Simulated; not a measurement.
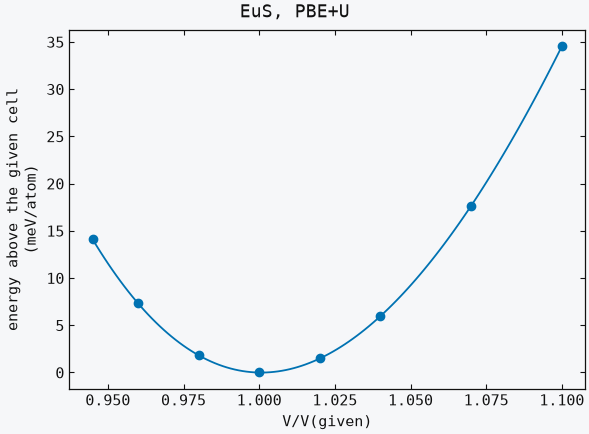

The figure shows the energy above the given cell against V/V(given) for EuS, space group Fm-3m (No. 225) (cell built by us, not taken from a database).

Cell as given: a = 4.232 Å, b = 4.232 Å, c = 4.232 Å, α = 60.00°, β = 60.00°, γ = 60.00°; 2 atoms.

Method: plane-wave density functional theory, PAW datasets, Gaussian smearing 0.05 eV: equation of state, the given cell scaled in volume with shape and atoms relaxed at each volume (as far as symmetry leaves them free); third-order Birch-Murnaghan fit. Level: PBE+U, collinear spin. Hubbard U_eff: Eu 6 eV. The state reached is ferromagnetic.

- PAW set: soft_2
- wave cutoff: 420 eV
- k mesh: 8×8×8
- symmetry use: detected

V(given) is 26.79 Å³/atom.

Tabulate the plotted points.

| V/V(given) | energy above the given cell (meV/atom) |
| --- | --- |
| 0.945 | 14.08 |
| 0.960 | 7.31 |
| 0.980 | 1.81 |
| 1.000 | 0.00 |
| 1.020 | 1.48 |
| 1.040 | 5.95 |
| 1.070 | 17.63 |
| 1.100 | 34.53 |

Keep in mind: not tested for a lower state; state of the open shells carried from another run.

Run times: 8 of the runs behind this (inputs of 2 atoms) took 2 to 5.3 s of wall time each (median 2 s), on 4 threads of Arm Neoverse V2. Launch command: `dft run input.yaml --threads 4 --pin off --max-ram 7168MiB --backend cpu --events-out ev --progress --plain --runs-dir out`. The hosts were shared, so the times are rough. The program was a development build.
